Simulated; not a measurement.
```
CELL_PARAMETERS angstrom
2.96055 0.00000 0.00000
-1.48028 2.56391 0.00000
0.00000 0.00000 10.22562
ATOMIC_POSITIONS crystal
Ni 0.00000 0.00000 0.87500
Ni 0.00000 0.00000 0.12500
O 0.33333 0.66667 0.00000
O 0.66667 0.33333 0.25000
Ni 0.00000 0.00000 0.37500
Ni 0.00000 0.00000 0.62500
O 0.33333 0.66667 0.50000
O 0.66667 0.33333 0.75000
```

Space group P6₃/mmc (the run itself found P-6m2); started from the NiAs prototype, which need not be the ambient phase; Hubbard U of 6.2 eV on Ni d only; the program warned that this state isn't the lowest known; spin-polarised.

The calculation used DFT PBE+U, scalar-relativistic, plane waves, PAW.

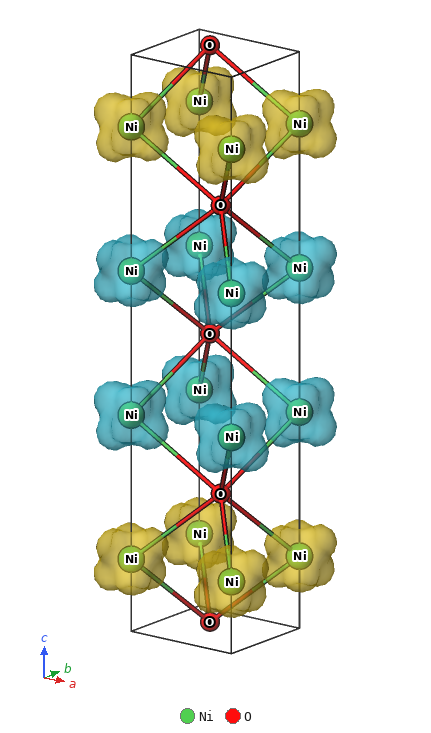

NiO. Isosurfaces of the spin density at +0.4 (yellow) and −0.4 e/Å³ (cyan), seen slightly off an axis. Sticks mark near contacts.

Core electrons are frozen (PAW), and the valence fields are smoothed inside the atomic spheres.

### Where is the spin, and how is it ordered?

The largest spin moments sit on Ni: +1.7 μB (×2) and −1.7 μB (×2) in one cell of 8 atoms, with smaller moments on other sites: O (±0.20 μB): antiferromagnetic in this solution, which needn't be the ground state, with some nearest magnetic neighbours parallel and some opposed. The cell of the calculation (8 atoms) carries 0.0 μB of net spin moment.

The PBE+U single point behind this (8 atoms in its input) took 23 s of wall time on 2 threads of Arm Neoverse V1, with a peak memory of 0.52 GiB. The command was `dft run input.yaml --threads 2 --pin off --max-ram 2662MiB --backend cpu --events-out ev --progress --plain --runs-dir out`. The host was shared, so the time is rough. The program was a development build.
